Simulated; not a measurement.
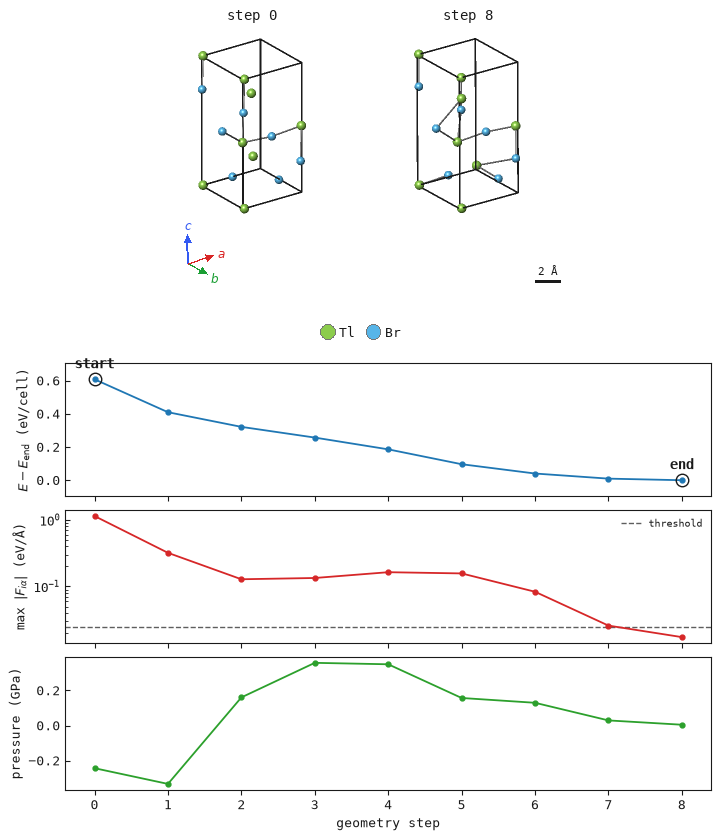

First and last geometry of a relaxation of solid Tl2Br3 (a generated structure, set up in P1) (coarse preliminary run), with the history of the run. A ball-and-stick model of the cell of the calculation, seen from a free direction.

Method: DFT PBE, scalar-relativistic, plane waves, PAW.

The input:
```yaml
crystal:
  lattice:
    - [5.9766354715, -0.0337636018, -0.0010318737]
    - [-0.0337636018, 5.8480358731, -0.0233932434]
    - [-0.0020637474, -0.0467864869, 11.5502426276]
  atoms:
    - { symbol: Tl, position: [-0.0027488829, 0.9926526612, 0.5126755924] }
    - { symbol: Tl, position: [0.0213346339, 0.0040606806, 0.0008338005] }
    - { symbol: Tl, position: [0.5117398968, 0.5150151796, 0.2525576551] }
    - { symbol: Tl, position: [0.4940417078, 0.5005471381, 0.7394924891] }
    - { symbol: Br, position: [0.5042946121, 0.0297401594, 0.0066451684] }
    - { symbol: Br, position: [0.4954364578, -0.0074876039, 0.4952964782] }
    - { symbol: Br, position: [0.0081867666, 0.4899430246, 0.5060399869] }
    - { symbol: Br, position: [-0.0323360946, 0.4930987412, 0.0063796542] }
    - { symbol: Br, position: [-0.0073486708, -0.0193917584, 0.2375575234] }
    - { symbol: Br, position: [0.0073995733, 0.0018217777, 0.7425216519] }
basis:
  ecutwfc: 420
kpoints:
  mp_grid: { grid: [4, 4, 2] }
hamiltonian:
  xc: pbe
scf:
  occupations: { method: gaussian, width: 0.2 }
  lower_state_search: "off"
output:
  forces: true
  stress: true
  eigenvalues: true
relax:
  adjacent_minimum: "off"
  f_tol: 0.025
  max_steps: 60
  cell: { stress_tol: 0.25 }
```

Launched with:
```bash
dft run input.yaml --threads 1 --pin off --max-ram 2048MiB --backend cpu --events-out ev --progress --plain --runs-dir out
```

### Read the history and describe the run.

The run was cut off at its time limit before it had confirmed the relaxation, so the last structure need not be the relaxed one. Over 8 geometry steps the energy falls by 0.608 eV per cell of the calculation. The largest force component goes from 1.1 to 0.017 eV/Å. Pressure: −0.24 GPa at the start and 0.00 GPa at the end. Tl3 moves most relative to the cell: 0.98 Å roughly along [1 1 −1]. By element the largest moves are Tl 0.98 Å, Br 0.38 Å. The drawn cell changes as follows: a 5.977 → 5.879 Å (−1.6 %), b 5.848 → 5.904 Å (+0.9 %), c 11.550 → 11.712 Å (+1.4 %), α 90.5° → 90.0°, β 90.0° → 90.8°, γ 90.7° → 89.7°; the volume changes by +0.7 %. Among the contacts that change: Tl3–Br5 4.156 → 3.230 Å, Tl4–Br6 4.080 → 3.222 Å, Tl3–Br8 3.941 → 3.235 Å, Tl3–Br9 3.941 → 3.368 Å. Among the angles between lasting bonds that change: Br7–Tl1–Br10 90.8° → 80.0°, Br5–Tl2–Br8 80.2° → 89.4°, Br5–Tl2–Br8 98.4° → 90.7°. The space group stays P1 (No. 1). The run took 5.3 min on 1 thread of Arm Neoverse V2, on a shared host, peak memory 0.67 GiB.
